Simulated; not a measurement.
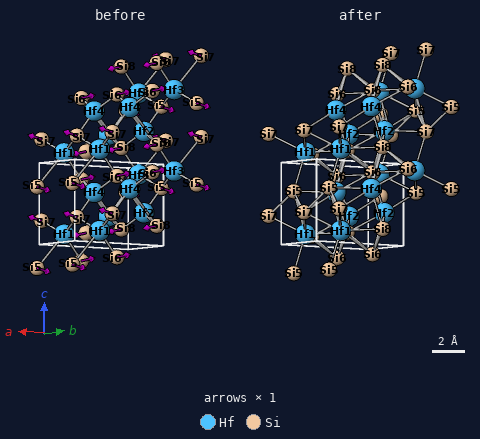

The structure of crystalline HfSi (a generated structure, set up in Pnma) (coarse preliminary run) before (left) and after (right) a relaxation, at one scale. The purple arrows give the displacements (the part carried along by the change of the cell is left out), at their true length.

A ball-and-stick model of the cell of the calculation, repeated 1 × 2 × 2 with one cell outlined, seen from a free direction.

Level of theory: DFT PBEsol, scalar-relativistic, plane waves, PAW.

Input file:
```yaml
crystal:
  lattice:
    - [7.0015093433, 0.0, 0.0]
    - [0.0, 3.7536754368, 0.0]
    - [0.0, 0.0, 5.1641705857]
  atoms:
    - { symbol: Hf, position: [0.82, 0.25, 0.125] }
    - { symbol: Hf, position: [0.32, 0.25, 0.375] }
    - { symbol: Hf, position: [0.18, 0.75, 0.875] }
    - { symbol: Hf, position: [0.68, 0.75, 0.625] }
    - { symbol: Si, position: [0.125, 0.25, 0.69] }
    - { symbol: Si, position: [0.625, 0.25, 0.81] }
    - { symbol: Si, position: [0.875, 0.75, 0.31] }
    - { symbol: Si, position: [0.375, 0.75, 0.19] }
basis:
  ecutwfc: 420
kpoints:
  mp_grid: { grid: [4, 6, 4] }
hamiltonian:
  xc: pbesol
scf:
  occupations: { method: gaussian, width: 0.1 }
output:
  forces: true
  stress: true
  eigenvalues: true
relax:
  adjacent_minimum: "off"
  f_tol: 0.05
  max_steps: 80
  cell: { stress_tol: 0.5 }
```

Command:
```bash
dft run input.yaml --threads 8 --pin off --max-ram 15360MiB --backend cpu --events-out ev --progress --plain --runs-dir out
```

Summarise the run.

Answer. The largest moves relative to the cell, 1.18 Å, are those of Si5, Si6, Si7 and Si8. Si5 goes along [−3 0 −1]. By element the largest moves are Si 1.18 Å, Hf 0.03 Å. Cell: a 7.002 → 6.852 Å (−2.1 %), b 3.754 → 3.747 Å (−0.2 %), c 5.164 → 5.199 Å (+0.7 %). Volume −1.6 %. Near-neighbour distances that change, for instance: Hf1–Si8 3.653 → 2.688 Å, Hf1–Si5 3.616 → 2.829 Å, Si5–Si7 3.231 → 2.452 Å, Hf1–Si6 2.124 → 2.874 Å. New near contacts form, among them: Hf1–Si5 (3.62 → 2.83 Å), Hf1–Si8 (3.65 → 2.69 Å), Hf2–Si6 (3.62 → 2.83 Å), Hf2–Si7 (3.65 → 2.69 Å). Among the angles between lasting bonds that change: Hf1–Si6–Hf2 176.5° → 138.7°, Hf4–Si6–Hf4 122.5° → 88.4°, Si8–Hf2–Si8 122.5° → 88.4°. The space group stays Pnma (No. 62). Over 8 accepted moves (9 points after the start) the energy falls by 3149 meV per atom. The largest force component goes from 9.3 to 0.03 eV/Å. Pressure: 60.72 GPa at the start and −0.10 GPa at the end. At 1 point the geometry stayed and the basis and grid were re-selected for the new cell (energy shift of 0.1 meV per atom at most each time). The run took 32 s on 8 threads of Arm Neoverse V2, on a shared host, peak memory 0.9 GiB.
